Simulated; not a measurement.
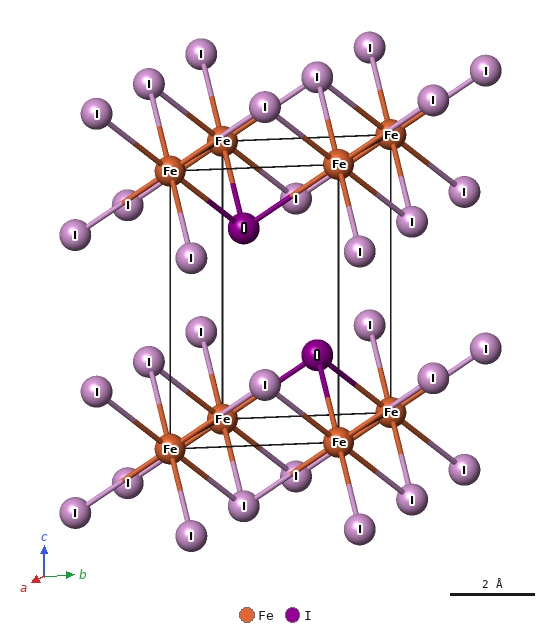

A ball-and-stick rendering, viewed slightly off an axis. The conventional unit cell is drawn as a box. Bonded neighbours in the next cells are drawn too, in fainter colours. Cell: a = 4.14 Å, b = 4.14 Å, c = 6.78 Å, α = 90.00°, β = 90.00°, γ = 120.00°.

Origin: a generated cell, made by putting these elements into a known structure type (the compound may or may not exist in this form); unrelaxed. It was the input of a calculation with the program.

### In words:

Chemical formula FeI$_{2}$. The symmetry is that of P-3m1 (No. 164), on a primitive hexagonal lattice. The structure type is cadmium iodide (CdI₂, 1T) type. One cell contains 1 Fe, 2 I, 3 atoms in all. The Fe atoms are each bonded to six I in an octahedral arrangement at about 2.9 Å. Each I atom has three Fe in a trigonal pyramidal arrangement at about 2.9 Å around it. The bonds build FeI2 layers parallel to (001).

Theory: DFT, PAW plane waves, PBEsol. Numerical settings: a kinetic-energy cutoff of 420 eV, a 7×7×4 grid in reciprocal space, cold smearing of 0.02 eV, no spin polarisation (a spin-restricted run, not always the ground state).

### What does the calculation say: metal or gapped?

A semiconductor at this level, with a gap of 0.15 eV on the k-mesh.

### What charge does Bader's analysis assign to each element?

Fe +0.61 e; I -0.31 e.

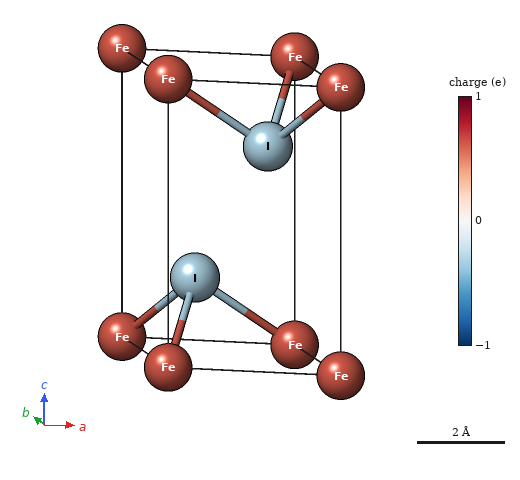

The atoms coloured by those charges. The run's cell of 3 atoms is drawn.

### Is this an equilibrium geometry for the method given?

No. The largest force is 2.05 eV/Å, on I. The pressure is -10.1 GPa, so the cell would contract.

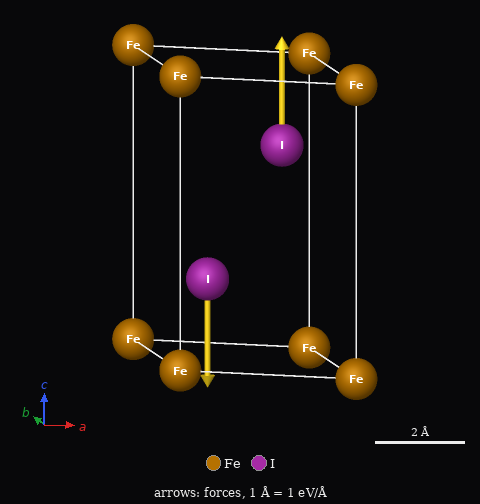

The forces as arrows. The run's cell of 3 atoms is drawn.

Run time: the run behind this (3 atoms in its input) took 44 s (wall time) on one thread (processor not recorded). The program was a development build.
